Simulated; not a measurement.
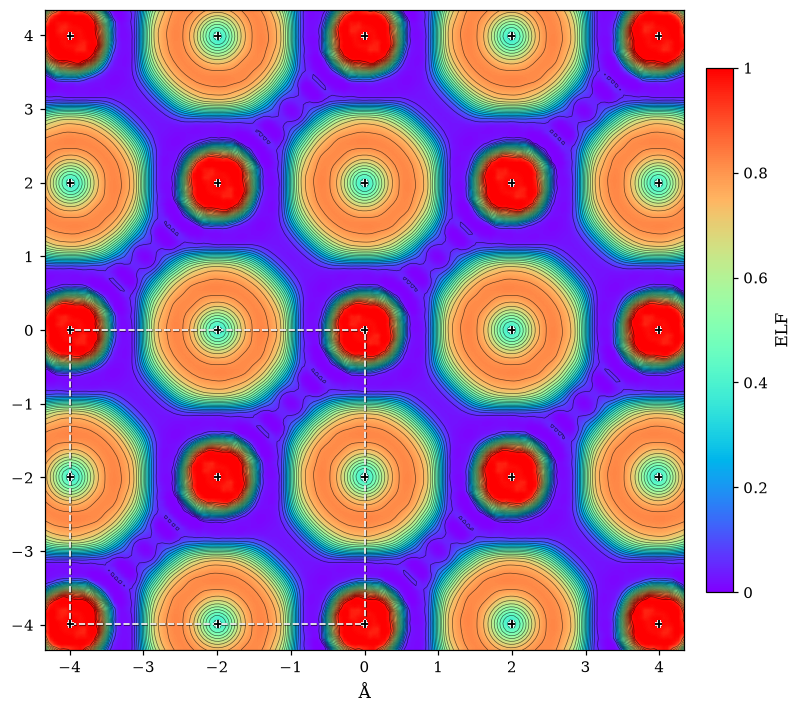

The electron localisation function on a plane through atoms (crosses mark nuclei in the plane).

The calculation used DFT, r2SCAN, plane waves, PAW.

Candidates:
A. MoSe2, a = 3.25 Å, b = 3.25 Å, c = 19.25 Å, α = 90.00°, β = 90.00°, γ = 120.00°. Space group R3m; started from the 3R (MoS2) bulk prototype, which need not be the ambient phase; changed on purpose from its base cell (hydrostatic strain -1.8%); computed pressure about 5 GPa in this cell; computed without spin polarisation.
B. Zn2TeS, a = 5.76 Å, b = 5.78 Å, c = 5.72 Å, α = 90.00°, β = 90.00°, γ = 90.00°. Space group C222; started from the ordered alloy on zincblende lattice prototype, which need not be the ambient phase; changed on purpose from its base cell (shear xy strain +0.4%).
C. LiF, a = 3.99 Å, b = 3.99 Å, c = 3.99 Å, α = 90.00°, β = 90.00°, γ = 90.00°. Space group Fm-3m; started from the rocksalt prototype, which need not be the ambient phase.

Which system is this?

Answer. Candidate C: LiF on the (010) plane of the conventional cell, which holds Li and F. Li–F (1.99 Å): the ELF peaks at about 0.80 in the valence shell of F, 0.6 Å from its nucleus, and falls to about 0 next to Li (a closed-shell, largely ionic contact).

Wall time of the runs: r2SCAN relaxation (2 atoms), 3 s on 2 threads; r2SCAN single point (2 runs, 3 to 4 atoms), 7.1 to 14 s each on 4 threads. They ran on Arm Neoverse V2. Each time covers all that its run computed. The hosts were shared, so the times are rough. The program was a development build.
